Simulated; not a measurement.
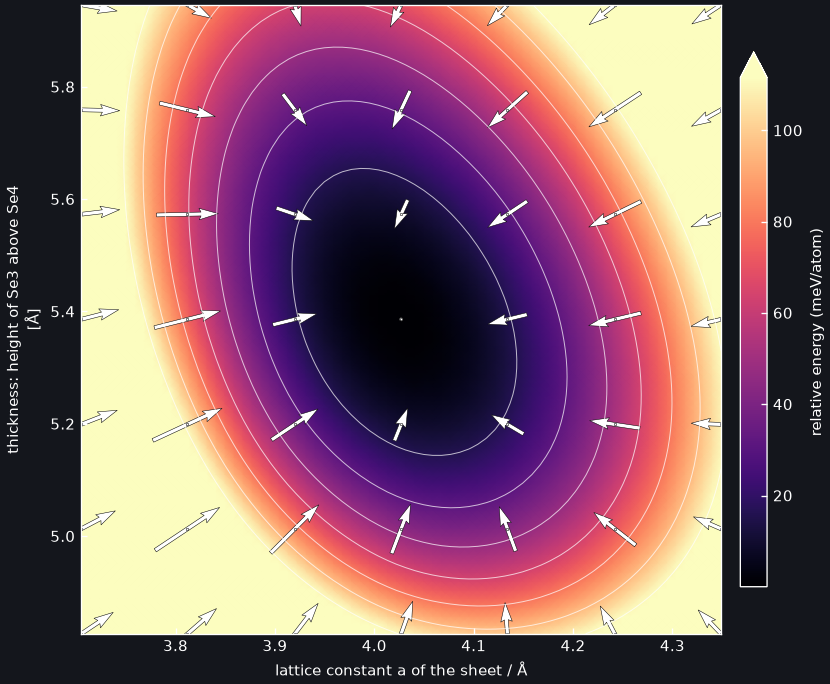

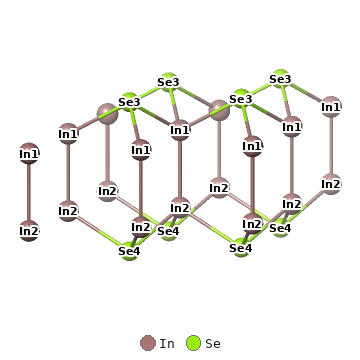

Energy landscape of a two-dimensional sheet of InSe of the M2X2 type (4 atoms in the cell). The lattice constant and the thickness of a sheet are varied, nothing relaxed. The first coordinate is: lattice constant a of the sheet (both vectors scaled alike); the second: thickness: height of Se3 above Se4, all heights scaled alike. Grid: 7 × 7 points. Points are written as (first, second). Energies are in meV/atom, from the lowest grid point. Theory: DFT PBE+D3(BJ), scalar-relativistic, plane waves, PAW. Settings: cutoff 420 eV, k-mesh 9×9×1, gaussian smearing 0.02 eV, no spin polarisation.

Drawn: a smooth colour map with a few white contour lines, dots at the grid points, arrows along the force (downhill), their lengths compressed, one colour for all values above the top of the scale. Between grid points the surface is interpolated. The second picture is the structure at the lowest point.

Summarise what can be read from the map.

The lowest grid point is at (4.027 Å, 5.386 Å). It is the only kind of minimum in the scanned range. The highest grid point, (3.705 Å, 4.826 Å), lies 426 meV/atom above the lowest. Round the minimum the valley is somewhat tilted: raising the first coordinate shifts the best value of the second coordinate downwards (coupling k₁₂/√(k₁₁k₂₂) about 0.3).

Each point was launched as `dft run input.yaml --threads 2 --pin off --max-ram 6144MiB --backend cpu --events-out ev --progress --plain --runs-dir out`. Time for the 49 points that were run: 18 min on 2 threads of Arm Neoverse N1 (shared host).

PAW datasets: the set soft_1.
